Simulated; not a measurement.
**Run report: Te, geometry relaxation**

- system: Te (1 atom in the cell)
- method: DFT, PBE, PAW with the program's default frozen-core files, scalar-relativistic, no spin polarisation

The structure was built on a prototype by a generator; it need not be a known phase. Its volume is 0.62 times that of the source entry. It belongs to a series of runs on one base structure; here: simple_hexagonal relaxed under pressure, PAW files. Figures and captions count atoms from 1; the log counts them from 0 in places.

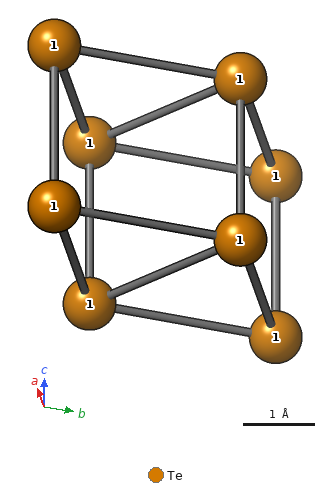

*The input geometry (ball-and-stick view of the cell of the calculation, seen at an oblique angle; atoms are numbered from 1 in the order of the input).*

Key numbers:

- outcome: converged
- space group (tolerance 0.01 Å): P6/mmm (191)
- electrons treated: 16
- free energy: −6977.5873 eV
- Fermi energy: 20.926 eV
- pressure: 86.99 GPa
- final volume: 18.40 Å³
- largest force (length of the vector) at the end: under 0.001 eV/Å
- final cell: a = 2.833 Å, b = 2.833 Å, c = 2.648 Å, α = 90.00°, β = 90.00°, γ = 120.00°
- hardware: 2 threads of Arm Neoverse V2, 24 GiB of memory available, shared host
- wall time: 8.2 s (CPU time 16 s)
- peak memory: 0.34 GiB

The cell was relaxed to the target pressure of the input; what is minimised is then the enthalpy E + pV.

Input:
```yaml
crystal:
  lattice:
    - [2.786876295, 0.0, 0.0]
    - [-1.3934381475, 2.4135056687, 0.0]
    - [0.0, 0.0, 2.6196637173]
  atoms:
    - { symbol: Te, position: [0.0, 0.0, 0.0] }
kpoints:
  mp_grid: { grid: [16, 16, 14] }
scf:
  occupations: { method: fermi_dirac, width: 0.08 }
hamiltonian:
  xc: pbe
  pseudopotentials: { kind: paw }
output:
  forces: true
  stress: true
  eigenvalues: true
  write_density: true
  write_potential: true
  elf: true
  volumetric_format: npy
relax:
  f_tol: 0.005
  max_steps: 40
  cell: { p_target: 87.0, stress_tol: 0.044 }
```

Launch command:
```bash
dft run input.yaml --threads 2 --pin off --max-ram 5120MiB --backend cpu --events-out ev --progress --plain --runs-dir out
```

The program's output:
```
Engine: dft, aarch64-unknown-linux-gnu
Pseudopotentials: kind: paw
Pseudopotential: Te, paw, valence charge 16, recommended cutoff 420 eV (normal), Te.paw
Functional definition: PBE
  parameter kappa = 0.804
  parameter beta = 0.06672455060314922
  exchange = pbe_x(kappa = kappa, mu = beta*pi^2/3)
  correlation = pbe_c(beta = beta)
Crystal: 1 atoms, lattice volume = 17.620 Å³
Basis set: ecut = 420 eV, 333 PW (Γ), exchange–correlation on 40×40×36 points (8 copies of the dense FFT grid, shifted against one another)
Bands: 12, of which v1, the nominal top of the filled ones, is band 8 counted from 1 (7 counted from 0)
Symmetry: 24 space group operations
Space group: P6/mmm (ITA 191), of the structure as read, at distance tolerance 2.6e-5 Å
k-points: 240 of 3584
Non-local potential: Te, projectors of the file, l = 0: 2, l = 1: 2, l = 2: 2, l = 3: 2
PAW form: soft (Blöchl's): semilocal exchange-correlation on the pseudo side does not see the compensation charge
PAW one-centre angular grid: Te, 590 points (default); XC on 64 Gauss nodes
Initial density: superposition of atomic densities (neutral atoms: chi_scale 0, normalization atom), corrected by the library's trained network
Initial wavefunctions: pseudopotential atomic-orbital guess
Functional: x = pbe(κ = 0.804, μ = 0.2195149727645171), c = pbe(β = 0.06672455060314922)
SCF iter   1: F=—  HF=-6977.128798 eV  |F-HF|=—  |Δ(HF+E_count)|=         —  Δρ=3.19e-3  dr2=1.75e-3  ethr=1.77e-3  ⟨swp⟩=5.0  Hψ=17401  notcnv=0
preconditioner: auto → none  [metal: Δε(μ)=0.093 eV  Ē_g=15.615 eV  σ=0.080 eV  W_gap=0.26  n_scr=8 (ndim 8)  ℏωp=21.7 eV  f_vac=0.000  D(μ)=0.48/eV (n_scr^D=0)  sad-step TF]
SCF iter   2: F=—  HF=-6977.128173 eV  |F-HF|=—  |Δ(HF+E_count)|=   6.25e-4  Δρ=2.11e-3  dr2=8.27e-4  ethr=1.09e-5  ⟨swp⟩=1.7  Hψ=5010  notcnv=0
SCF iter   3: F=—  HF=-6977.128032 eV  |F-HF|=—  |Δ(HF+E_count)|=   1.41e-4  Δρ=7.21e-4  dr2=6.98e-5  ethr=5.17e-6  ⟨swp⟩=2.6  Hψ=4639  notcnv=0
SCF iter   4: F=—  HF=-6977.127956 eV  |F-HF|=—  |Δ(HF+E_count)|=   7.64e-5  Δρ=2.38e-4  dr2=6.05e-6  ethr=4.36e-7  ⟨swp⟩=2.0  Hψ=4710  notcnv=0
SCF iter   5: F=—  HF=-6977.127952 eV  |F-HF|=—  |Δ(HF+E_count)|=   4.00e-6  Δρ=7.06e-5  dr2=6.47e-7  ethr=3.78e-8  ⟨swp⟩=2.0  Hψ=4749  notcnv=0
SCF iter   6: F=—  HF=-6977.127952 eV  |F-HF|=—  |Δ(HF+E_count)|=   4.98e-7  Δρ=2.93e-5  dr2=1.08e-7  ethr=6.25e-10  ⟨swp⟩=9.0  Hψ=19994  notcnv=0
SCF iter   7: F=-6977.127951 eV  HF=-6977.127951 eV  |F-HF|=1.49e-9  |Δ(HF+E_count)|=   1.04e-7  Δρ=2.73e-6  dr2=9.80e-10  ethr=6.25e-10  ⟨swp⟩=7.3  Hψ=15605  notcnv=0
SCF 1 converged in 7 iterations: F = -6977.127951 eV  dr2 = 9.80e-10
  greatest PAW one-centre occupation: 0.999 electrons in one spin orbital (limit 2), on the Te atom at site 0 (counted from 0), in its partial waves of l = 2
relax step   1: F+E_penalty+E_count = -6977.12795143 eV  Δ(F+E_penalty+E_count) = +0.000e0 eV  max|allowed force component| = 0.000e0 eV/Å  Δτ_max = 0.0000 Å  P = +102.738 GPa  Ω = 17.620 Å³  (7 SCF iters, dr2 threshold 1.00e-7 eV, accepted)
Crystal: 1 atoms, lattice volume = 20.047 Å³
Basis set: ecut = 420 eV, 393 PW (Γ), exchange–correlation on 40×40×36 points (8 copies of the dense FFT grid, shifted against one another)
Initial density: handed on by an earlier stage of this run
Initial wavefunctions: those handed on with the density
iter 1 solved again at ethr=3.57e-6 eV; its pass at ethr=3.10e-3 eV (dr2=5.71e-4 eV) is discarded
SCF iter   1: F=—  HF=-6978.340163 eV  |F-HF|=—  |Δ(HF+E_count)|=         —  Δρ=2.29e-3  dr2=5.92e-4  ethr=3.57e-6  ⟨swp⟩=1.6  Hψ=25466  notcnv=0
preconditioner: auto → none  [metal: Δε(μ)=0.058 eV  Ē_g=14.688 eV  σ=0.080 eV  W_gap=0.18  n_scr=8 (ndim 8)  ℏωp=20.3 eV  f_vac=0.000  D(μ)=0.48/eV (n_scr^D=0)]
SCF iter   2: F=—  HF=-6978.340336 eV  |F-HF|=—  |Δ(HF+E_count)|=   1.73e-4  Δρ=1.11e-3  dr2=1.48e-4  ethr=3.57e-6  ⟨swp⟩=2.0  Hψ=4525  notcnv=0
SCF iter   3: F=—  HF=-6978.340436 eV  |F-HF|=—  |Δ(HF+E_count)|=   1.00e-4  Δρ=7.04e-5  dr2=1.03e-6  ethr=9.22e-7  ⟨swp⟩=2.7  Hψ=4476  notcnv=0
SCF iter   4: F=—  HF=-6978.340424 eV  |F-HF|=—  |Δ(HF+E_count)|=   1.22e-5  Δρ=1.67e-5  dr2=3.31e-8  ethr=6.25e-10  ⟨swp⟩=10.1  Hψ=22041  notcnv=0
SCF iter   5: F=-6978.340424 eV  HF=-6978.340424 eV  |F-HF|=6.37e-10  |Δ(HF+E_count)|=   3.27e-9  Δρ=2.67e-6  dr2=5.52e-10  ethr=2.07e-10  ⟨swp⟩=5.1  Hψ=15117  notcnv=0
SCF 2 converged in 5 iterations: F = -6978.340424 eV  dr2 = 5.52e-10
  greatest PAW one-centre occupation: 0.998 electrons in one spin orbital (limit 2), on the Te atom at site 0 (counted from 0), in its partial waves of l = 2
relax step   2: F+E_penalty+E_count = -6978.34042396 eV  Δ(F+E_penalty+E_count) = -1.212e0 eV  max|allowed force component| = 0.000e0 eV/Å  Δτ_max = 0.0000 Å  P = +60.981 GPa  Ω = 20.047 Å³  energy of the carried Pulay correction = -1.125e-3 eV  (5 SCF iters, dr2 threshold 1.00e-7 eV, rejected (line search))
Crystal: 1 atoms, lattice volume = 18.465 Å³
Basis set: ecut = 420 eV, 381 PW (Γ), exchange–correlation on 40×40×36 points (8 copies of the dense FFT grid, shifted against one another)
iter 1 solved again at ethr=1.09e-6 eV; its pass at ethr=3.10e-3 eV (dr2=1.75e-4 eV) is discarded
SCF iter   1: F=—  HF=-6977.623262 eV  |F-HF|=—  |Δ(HF+E_count)|=         —  Δρ=1.36e-3  dr2=1.86e-4  ethr=1.09e-6  ⟨swp⟩=2.5  Hψ=24974  notcnv=0
preconditioner: auto → none  [metal: Δε(μ)=0.041 eV  Ē_g=15.270 eV  σ=0.080 eV  W_gap=0.13  n_scr=8 (ndim 8)  ℏωp=21.2 eV  f_vac=0.000  D(μ)=0.56/eV (n_scr^D=0)]
SCF iter   2: F=—  HF=-6977.623340 eV  |F-HF|=—  |Δ(HF+E_count)|=   7.79e-5  Δρ=6.91e-4  dr2=5.28e-5  ethr=1.09e-6  ⟨swp⟩=2.0  Hψ=4580  notcnv=0
SCF iter   3: F=—  HF=-6977.623366 eV  |F-HF|=—  |Δ(HF+E_count)|=   2.60e-5  Δρ=5.41e-5  dr2=5.72e-7  ethr=3.30e-7  ⟨swp⟩=2.4  Hψ=4708  notcnv=0
SCF iter   4: F=—  HF=-6977.623366 eV  |F-HF|=—  |Δ(HF+E_count)|=   6.24e-7  Δρ=1.16e-5  dr2=1.28e-8  ethr=3.57e-9  ⟨swp⟩=2.0  Hψ=4718  notcnv=0
SCF iter   5: F=—  HF=-6977.623366 eV  |F-HF|=—  |Δ(HF+E_count)|=   4.49e-9  Δρ=1.84e-6  dr2=3.31e-10  ethr=7.97e-11  ⟨swp⟩=2.3  Hψ=4845  notcnv=0
SCF iter   6: F=-6977.623366 eV  HF=-6977.623366 eV  |F-HF|=0.00e0  |Δ(HF+E_count)|=  2.49e-10  Δρ=2.07e-7  dr2=5.82e-12  ethr=1.00e-12  ⟨swp⟩=4.0  Hψ=12916  notcnv=0
SCF 3 converged in 6 iterations: F = -6977.623366 eV  dr2 = 5.82e-12
relax step   3: F+E_penalty+E_count = -6977.62336627 eV  Δ(F+E_penalty+E_count) = -4.954e-1 eV  max|allowed force component| = 0.000e0 eV/Å  Δτ_max = 0.0000 Å  P = +85.775 GPa  Ω = 18.465 Å³  energy of the carried Pulay correction = -4.196e-4 eV  (6 SCF iters, accepted)
Crystal: 1 atoms, lattice volume = 18.398 Å³
iter 1 solved again at ethr=3.29e-9 eV; its pass at ethr=3.10e-3 eV (dr2=5.27e-7 eV) is discarded
SCF iter   1: F=—  HF=-6977.586910 eV  |F-HF|=—  |Δ(HF+E_count)|=         —  Δρ=8.48e-5  dr2=1.02e-6  ethr=3.29e-9  ⟨swp⟩=3.0  Hψ=22487  notcnv=0
preconditioner: auto → none  [metal: Δε(μ)=0.028 eV  Ē_g=15.295 eV  σ=0.080 eV  W_gap=0.09  n_scr=8 (ndim 8)  ℏωp=21.2 eV  f_vac=0.000  D(μ)=0.56/eV (n_scr^D=0)]
SCF iter   2: F=—  HF=-6977.586895 eV  |F-HF|=—  |Δ(HF+E_count)|=   1.46e-5  Δρ=3.57e-5  dr2=1.47e-7  ethr=3.29e-9  ⟨swp⟩=2.2  Hψ=3538  notcnv=0
SCF iter   3: F=-6977.586895 eV  HF=-6977.586895 eV  |F-HF|=2.77e-9  |Δ(HF+E_count)|=   4.53e-8  Δρ=4.13e-6  dr2=1.91e-9  ethr=6.25e-10  ⟨swp⟩=8.2  Hψ=18439  notcnv=0
SCF 4 converged in 3 iterations: F = -6977.586895 eV  dr2 = 1.91e-9
relax step   4: F+E_penalty+E_count = -6977.58689548 eV  Δ(F+E_penalty+E_count) = +3.647e-2 eV  max|allowed force component| = 0.000e0 eV/Å  Δτ_max = 0.0000 Å  P = +86.998 GPa  Ω = 18.398 Å³  energy of the carried Pulay correction = -3.872e-4 eV  (3 SCF iters, dr2 threshold 1.00e-7 eV, accepted)
Initial wavefunctions: pseudopotential atomic-orbital guess (no wavefunctions were taken with the density)
iter 1 solved again at ethr=8.01e-8 eV; its pass at ethr=3.10e-3 eV (dr2=1.28e-5 eV) is discarded
SCF iter   1: F=—  HF=-6977.587181 eV  |F-HF|=—  |Δ(HF+E_count)|=         —  Δρ=3.68e-4  dr2=6.10e-7  ethr=8.01e-8  ⟨swp⟩=2.9  Hψ=24382  notcnv=0
preconditioner: auto → none  [metal: Δε(μ)=0.029 eV  Ē_g=15.295 eV  σ=0.080 eV  W_gap=0.09  n_scr=8 (ndim 8)  ℏωp=21.2 eV  f_vac=0.000  D(μ)=0.56/eV (n_scr^D=0)]
SCF iter   2: F=—  HF=-6977.587234 eV  |F-HF|=—  |Δ(HF+E_count)|=   5.32e-5  Δρ=1.84e-4  dr2=1.45e-7  ethr=3.81e-9  ⟨swp⟩=2.0  Hψ=4537  notcnv=0
SCF iter   3: F=—  HF=-6977.587256 eV  |F-HF|=—  |Δ(HF+E_count)|=   2.18e-5  Δρ=1.93e-5  dr2=2.01e-9  ethr=9.09e-10  ⟨swp⟩=1.0  Hψ=2880  notcnv=0
SCF iter   4: F=—  HF=-6977.587256 eV  |F-HF|=—  |Δ(HF+E_count)|=   2.42e-7  Δρ=8.84e-7  dr2=2.07e-11  ethr=1.26e-11  ⟨swp⟩=2.6  Hψ=4820  notcnv=0
SCF iter   5: F=-6977.587256 eV  HF=-6977.587256 eV  |F-HF|=9.09e-13  |Δ(HF+E_count)|=  3.32e-10  Δρ=6.80e-8  dr2=4.77e-13  ethr=1.00e-12  ⟨swp⟩=5.0  Hψ=10400  notcnv=0
SCF 5 converged in 5 iterations: F = -6977.587256 eV  dr2 = 4.77e-13
relax step   5: F+E_penalty+E_count = -6977.58725622 eV  Δ(F+E_penalty+E_count) = -3.607e-4 eV  max|allowed force component| = 0.000e0 eV/Å  Δτ_max = 0.0000 Å  P = +86.987 GPa  Ω = 18.398 Å³  stress off target by 3.10e-2 GPa  SCF on the basis re-selected at this cell (its energy is not comparable with the rows above)  (5 SCF iters)
```

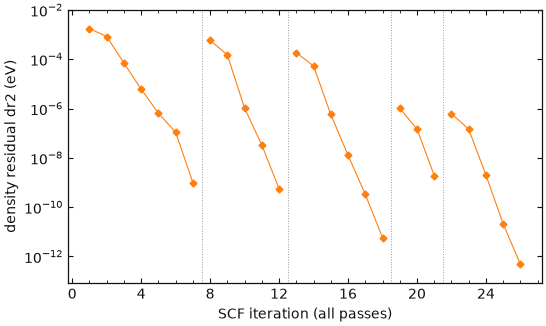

*Convergence of the self-consistent field: density residual dr2 against the SCF iteration. The dotted lines part the SCF passes of the relaxation: geometry steps, rejected trials and re-solves on a re-selected basis.*

The 5 passes take 3 to 7 iterations each, 26 in all.

```
basis re-selected at this cell: Δ(F+E_penalty+E_count) = -3.607e-4 eV, ΔP = -0.011 GPa vs the last step (what re-selecting the basis moved, of the pressure what is left beyond the Pulay correction that the steps carried, after the strain that the cell walked since its last selection, with what the two solves' SCF thresholds leave and, on support functions, any second-order correction that the steps lacked; it is no measure of the basis error at this ecutwfc). This SCF's stress stands 3.10e-2 GPa from its target on what of the cell is left free (relax.cell.stress_tol is 4.40e-2 GPa) and its largest allowed force component is 0.00e0 eV/Å (relax.f_tol is 5.00e-3 eV/Å): within both
SCF converged after 5 iterations
Free energy (F): -6977.587256 eV
Harris-Foulkes:  -6977.587256 eV  (|F-HF|=9.09e-13)
Internal energy: -6977.575812 eV  (E = F + TS)
E sigma→0 (E₀):  -6977.581534 eV
Entropy (-TS):   -0.011444 eV (-11.444 meV/atom)
Fermi energy:    20.926452 eV
--- Per-component energies (eV) ---
  E_band       = -97.520484
  E_kinetic    = 192.007143
  E_local      = -652.293512  (includes V_loc(G=0)·N_el)
  E_nonlocal   = -309.606710
  E_hartree    = 581.159431
  E_xc         = -129.432635
  E_vxc        = -111.015769  (∫ρ·V_xc dr)
  E_paw        = -4662.117004  (= ΣΔE_a)
  E_vpaw       = -378.930325  (= ΣTr[D̂ρ^β])
  E_aug_tail   = -0.000185  (compensation charges beyond the density's cutoff)
  E_ewald      = -1997.292341
  E_smearing   = -0.011444  (= −TS)
  E_closure    = 0.000000  (closes the sum)
  Σ components = -6977.587256   (vs F -6977.587256, Δ=0.00e0)
--- Forces (eV/Å), atoms counted from 1 ---
  atom   1  Te     0.00000000     0.00000000     0.00000000
  max |Σ_I F_I| component: 4.93e-32 eV/Å
--- Stress (GPa, compression-positive) ---
       86.968971      -0.000000       0.000000
       -0.000000      86.968971       0.000000
        0.000000       0.000000      87.024222
  P = ⅓ Tr σ = 86.9874 GPa (869.874 kbar)
--- Band table (eV; the first three rows and the last of 240) ---
  k-point 0: bands = ["-17.9183", "-17.6061", "-17.6061", "-17.4539", "-17.4539", "1.7474", "23.1342", "25.0355", "25.0355", "27.1986", "29.9070", "31.2672"]
  k-point 1: bands = ["-17.8982", "-17.6053", "-17.6053", "-17.4601", "-17.4601", "1.8580", "21.6608", "25.1672", "25.1672", "28.5494", "29.9907", "31.3415"]
  k-point 2: bands = ["-17.8417", "-17.6032", "-17.6032", "-17.4774", "-17.4774", "2.1894", "19.1833", "25.5547", "25.5547", "30.2375", "30.2901", "31.5649"]
  k-point 239: bands = ["-17.6653", "-17.6510", "-17.5040", "-17.4673", "-17.3516", "13.0174", "14.4912", "15.4796", "16.3833", "21.7436", "22.5474", "39.2280"]
--- Relaxed structure (4 steps of the walk, 3 accepted, 1 SCFs on fresh bases) ---
  F+E_penalty+E_count = -6977.58725622 eV   max|allowed force component| = 0.000e0 eV/Å   (the final SCF, on the basis selected at the relaxed cell)
  cell:  # Å, volume = 18.3976 Å³
    - [2.832537094453618, 0.0, 0.0]
    - [-1.416268547226809, 2.453049080958595, 0.0]
    - [0.0, 0.0, 2.647765855169712]
  atoms:
    - { symbol: Te, position: [0.0, 0.0, 0.0] }
```

File rho_z.tsv:
```
# z_ang	rho[e/angstrom^3]
# format = dft-planar-average/11
# lattice	2.832537094	0.000000000	0.000000000
# lattice	-1.416268547	2.453049081	0.000000000
# lattice	0.000000000	0.000000000	2.647765855
# sites	1
# site	52	0.000000000	0.000000000	0.000000000
0.000000	2.181086e0
0.147098	2.014904e0
0.294196	1.591168e0
0.441294	1.087995e0
0.588392	6.793431e-1
0.735491	4.402391e-1
0.882589	3.262628e-1
1.029687	2.632049e-1
1.176785	2.262353e-1
1.323883	2.144172e-1
1.470981	2.262353e-1
1.618079	2.632049e-1
1.765177	3.262628e-1
1.912275	4.402391e-1
2.059373	6.793431e-1
2.206472	1.087995e0
2.353570	1.591168e0
2.500668	2.014904e0
```

File v_z.tsv:
```
# z_ang	v_es[eV]	v_tot[eV]
# format = dft-planar-average/11
# xc	pbe
# density_cutoff_ev	1680
# datasets	Te=:simpson_from_first_knot:soft
# lattice	2.832537094	0.000000000	0.000000000
# lattice	-1.416268547	2.453049081	0.000000000
# lattice	0.000000000	0.000000000	2.647765855
# sites	1
# site	52	0.000000000	0.000000000	0.000000000
0.000000	1.769427e1	2.647591e0
0.147098	1.678929e1	1.883988e0
0.294196	1.462439e1	1.697382e-1
0.441294	1.245177e1	-1.235984e0
0.588392	1.145828e1	-1.227311e0
0.735491	1.223102e1	5.818675e-1
0.882589	1.450010e1	3.757888e0
1.029687	1.705767e1	7.034875e0
1.176785	1.860988e1	8.978423e0
1.323883	1.903595e1	9.491451e0
1.470981	1.860988e1	8.978423e0
1.618079	1.705767e1	7.034875e0
1.765177	1.450010e1	3.757888e0
1.912275	1.223102e1	5.818675e-1
2.059373	1.145828e1	-1.227311e0
2.206472	1.245177e1	-1.235984e0
2.353570	1.462439e1	1.697382e-1
2.500668	1.678929e1	1.883988e0
```

Trajectory as extended XYZ (Å, eV, eV/Å), 5 frames, from step=1 to step=5:
```
1
Lattice="2.7869 0.0000 0.0000 -1.3934 2.4135 0.0000 0.0000 0.0000 2.6197" Properties=species:S:1:pos:R:3:forces:R:3 step=1 energy=-6977.12795 pressure_GPa=102.74
Te    0.0000    0.0000    0.0000    0.0000   0.0000   0.0000
1
Lattice="2.9227 0.0000 0.0000 -1.4614 2.5312 0.0000 0.0000 0.0000 2.7099" Properties=species:S:1:pos:R:3:forces:R:3 step=2 energy=-6978.34042 pressure_GPa=60.98 accepted=F
Te    0.0000    0.0000    0.0000    0.0000   0.0000   0.0000
1
Lattice="2.8362 0.0000 0.0000 -1.4181 2.4562 0.0000 0.0000 0.0000 2.6507" Properties=species:S:1:pos:R:3:forces:R:3 step=3 energy=-6977.62337 pressure_GPa=85.78
Te    0.0000    0.0000    0.0000    0.0000   0.0000   0.0000
1
Lattice="2.8325 0.0000 0.0000 -1.4163 2.4530 0.0000 0.0000 0.0000 2.6478" Properties=species:S:1:pos:R:3:forces:R:3 step=4 energy=-6977.58690 pressure_GPa=87.00
Te    0.0000    0.0000    0.0000    0.0000   0.0000   0.0000
1
Lattice="2.8325 0.0000 0.0000 -1.4163 2.4530 0.0000 0.0000 0.0000 2.6478" Properties=species:S:1:pos:R:3:forces:R:3 step=5 energy=-6977.58726 pressure_GPa=86.99
Te    0.0000    0.0000    0.0000    0.0000   0.0000   0.0000
```

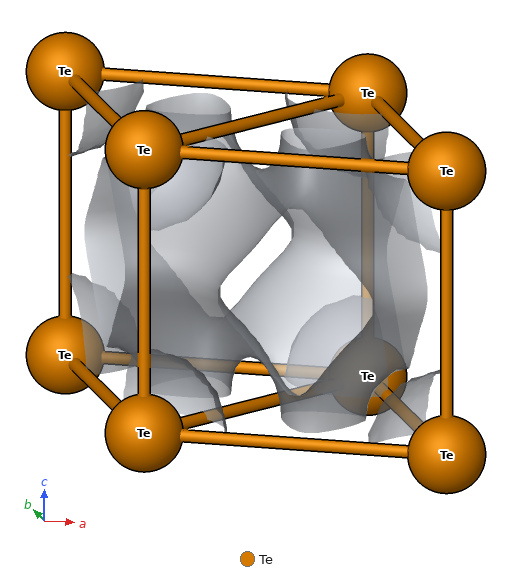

*Isosurface of the ELF at 0.4 (grey), seen slightly off an axis. Core shells and regions of very low density are left out. Sticks mark near contacts. The outline is the cell set on symmetry axes.*

Along the contacts the grid gives the following. Te–Te (2.65 Å): the ELF is about 0.55 at the midpoint. Te–Te (2.83 Å): the ELF is about 0.45 at the midpoint. Core electrons are frozen (PAW), so the fields are smoothed inside the atomic spheres.

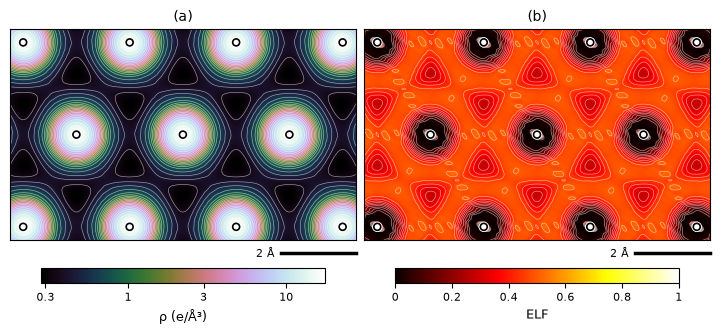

*(a) valence pseudo-density; (b) ELF on the (001) plane of the conventional cell. Circles mark the nuclei in the plane (Te).*

The plane passes through Te nuclei. Te–Te (2.83 Å): the density is about 0.4 e/Å³ at the midpoint; the ELF is about 0.45 at the midpoint. Away from the nuclei the density in this plane falls to 0.28 e/Å³ at its lowest.
